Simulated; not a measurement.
System: TaO₂, space group P-3m1 (No. 164) (cell built by us, not taken from a database).

Structure:
```yaml
crystal:
  lattice:
    - [3.05811, 0.00000, 0.00000]
    - [-1.52906, 2.64840, 0.00000]
    - [0.00000, 0.00000, 4.86591]
  atoms:
    - { symbol: Ta, position: [0.00000, 0.00000, 0.00000] }
    - { symbol: O, position: [0.33333, 0.66667, 0.22153] }
    - { symbol: O, position: [0.66667, 0.33333, 0.77847] }
```

Computed with an electronic-structure code: several magnetic starts of one crystal ranked with cell and atoms relaxed in each order, signs over the magnetic atoms (u up, d down); plane-wave DFT of a periodic cell. Level: r2SCAN.

| setting | value |
| --- | --- |
| cell charge | 0 e |
| exact exchange fraction | 0 |
| dispersion correction | none |
| potentials | PAW default |
| wave cutoff | 500 eV |
| k mesh | 18x18x10 |
| occupation rule | Gaussian |
| occupation width | 0.1 eV |

Predict the energy above the lowest of each magnetic start. The cases: non-magnetic; ferromagnetic.

Among these starts the lowest is ferromagnetic; non-magnetic is 5.615 meV/atom higher.

```csv
magnetic start,energy above the lowest (meV/atom),largest site moment (μB),final order
non-magnetic,5.615,0.000,non-magnetic
ferromagnetic,0.000,0.259,ferromagnetic
```

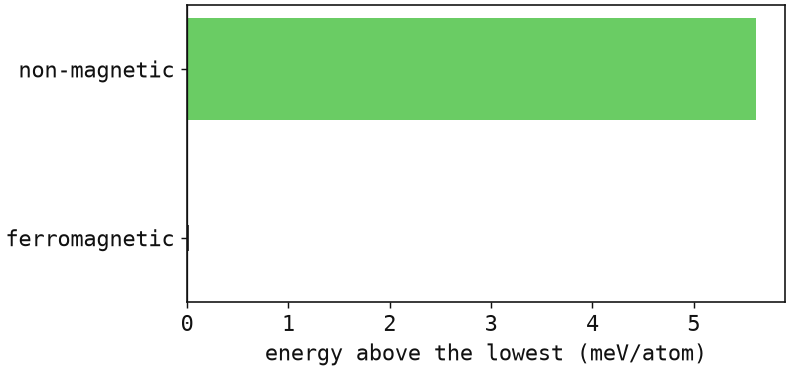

Limits of the calculation: the state may not be the lowest.

Cost: of two timed runs behind this (r2SCAN cell relaxation; inputs of 3 atoms), the shorter took 4.6 min of wall time and the longer 4.9 min, on one thread of Intel Xeon at 2.5 GHz (Skylake/Cascade Lake). Launch command: `dft run input.yaml --threads 1 --pin off --max-ram 2560MiB --backend cpu --events-out ev --progress --plain --runs-dir out`. The hosts were shared, and the program was a development build.
